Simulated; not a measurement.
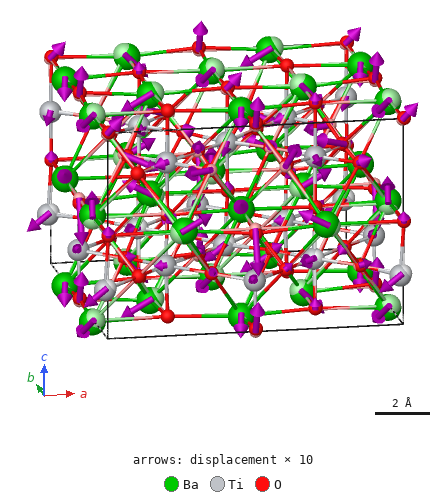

A relaxation of a defect cell of composition Ba8Ti7O24 (cell charge −3). The starting structure is drawn faded, the final one solid; purple arrows show the displacements, magnified 10 times.

A ball-and-stick model of the conventional cell (2 times the calculation's cell) (origin shifted), seen slightly off an axis. Lengths and directions refer to the drawn axes.

The calculation used DFT, PBEsol, PAW, plane waves.

The input:
```yaml
crystal:
  lattice:
    - [7.940420, 0.000000, 0.000000]
    - [0.000000, 7.940420, 0.000000]
    - [0.000000, 0.000000, 7.940420]
  atoms:
    - { symbol: Ba, position: [0.997000, 0.001310, 0.999964] }
    - { symbol: Ba, position: [0.999354, 0.997312, 0.496053] }
    - { symbol: Ba, position: [0.997888, 0.501694, 0.002038] }
    - { symbol: Ba, position: [0.001512, 0.501288, 0.502282] }
    - { symbol: Ba, position: [0.498911, 0.002529, 0.002156] }
    - { symbol: Ba, position: [0.499017, 0.999528, 0.500890] }
    - { symbol: Ba, position: [0.498220, 0.497964, 0.002162] }
    - { symbol: Ba, position: [0.497585, 0.497778, 0.501049] }
    - { symbol: Ti, position: [0.250595, 0.253586, 0.753326] }
    - { symbol: Ti, position: [0.250233, 0.748251, 0.248973] }
    - { symbol: Ti, position: [0.244085, 0.751663, 0.750148] }
    - { symbol: Ti, position: [0.747426, 0.249794, 0.249898] }
    - { symbol: Ti, position: [0.748279, 0.247202, 0.752272] }
    - { symbol: Ti, position: [0.751594, 0.750482, 0.249817] }
    - { symbol: Ti, position: [0.747824, 0.749587, 0.749351] }
    - { symbol: O, position: [0.252258, 0.251037, 0.999051], spin: 0.5 }
    - { symbol: O, position: [0.250457, 0.252085, 0.500944], spin: 0.5 }
    - { symbol: O, position: [0.247370, 0.748363, 0.000500] }
    - { symbol: O, position: [0.249623, 0.747998, 0.501509] }
    - { symbol: O, position: [0.744735, 0.250553, 0.997767] }
    - { symbol: O, position: [0.751996, 0.247962, 0.494675] }
    - { symbol: O, position: [0.749895, 0.749437, 0.999659] }
    - { symbol: O, position: [0.747784, 0.751471, 0.501273] }
    - { symbol: O, position: [0.000697, 0.249086, 0.250586], spin: 0.5 }
    - { symbol: O, position: [0.001687, 0.251927, 0.750673] }
    - { symbol: O, position: [0.001380, 0.753914, 0.251513] }
    - { symbol: O, position: [0.002976, 0.750152, 0.752692] }
    - { symbol: O, position: [0.500702, 0.249242, 0.250358], spin: 0.5 }
    - { symbol: O, position: [0.501421, 0.248215, 0.752570] }
    - { symbol: O, position: [0.500290, 0.747942, 0.249348] }
    - { symbol: O, position: [0.500439, 0.748510, 0.752713] }
    - { symbol: O, position: [0.252206, 0.002001, 0.248404], spin: 0.5 }
    - { symbol: O, position: [0.246784, 0.001810, 0.748358] }
    - { symbol: O, position: [0.250525, 0.501893, 0.251236], spin: 0.5 }
    - { symbol: O, position: [0.254235, 0.500476, 0.751550] }
    - { symbol: O, position: [0.746490, 0.998642, 0.249874] }
    - { symbol: O, position: [0.754961, 0.998620, 0.751356] }
    - { symbol: O, position: [0.750184, 0.501246, 0.251872] }
    - { symbol: O, position: [0.750852, 0.496370, 0.745163] }
  symmetry: { detect: false }
kpoints:
  mp_grid: { grid: [1, 1, 1], shift: [0.25, 0.25, 0.25] }
hamiltonian:
  xc: pbesol
total_charge: -3
magnetization:
  spin_polarized: true
scf:
  occupations: { method: fermi_dirac, width: 0.01 }
relax:
  f_tol: 0.03
  max_steps: 80
  escape_saddle: false
  adjacent_minimum: "off"
output:
  forces: true
  eigenvalues: true
  populations: true
  charged_corrections: { epsilon: 300 }
```

Launched with:
```bash
dft run in.yaml --threads 7 --pin off --max-ram 13300MiB --runs-dir r --events-out ev --progress --plain
```

### Describe the change and its energy.

Over 10 geometry steps the energy falls by 2.621 eV per cell of the calculation. The largest force component goes from 3 to 0.0087 eV/Å. The largest move is that of O32, 0.18 Å along [0 −1 −3]. By element the largest moves are O 0.18 Å, Ba 0.14 Å, Ti 0.11 Å. The cell stays as it was. Near-neighbour distances that change, for instance: Ba1–Ti15 3.445 → 3.696 Å, Ba8–O39 2.793 → 2.972 Å, Ti10–O32 2.015 → 1.844 Å, Ba3–Ti15 3.441 → 3.607 Å. Bond angles that change, for instance: Ba4–O17–Ba6 179.5° → 170.2°, Ba2–O17–Ba8 179.0° → 169.8°, Ba1–O24–Ba4 179.4° → 170.6°.

Limits of the set-up: the periodic images lie only 7.9 Å apart, so the values are limited by the cell's size; the cell is charged, on a uniform background, and energies carry no finite-size correction.

Run time: the run behind this (39 atoms in its input, 2 SCF iterations) took 99 s on 7 threads of Arm Neoverse V2. The host was shared, and the program was a development build.
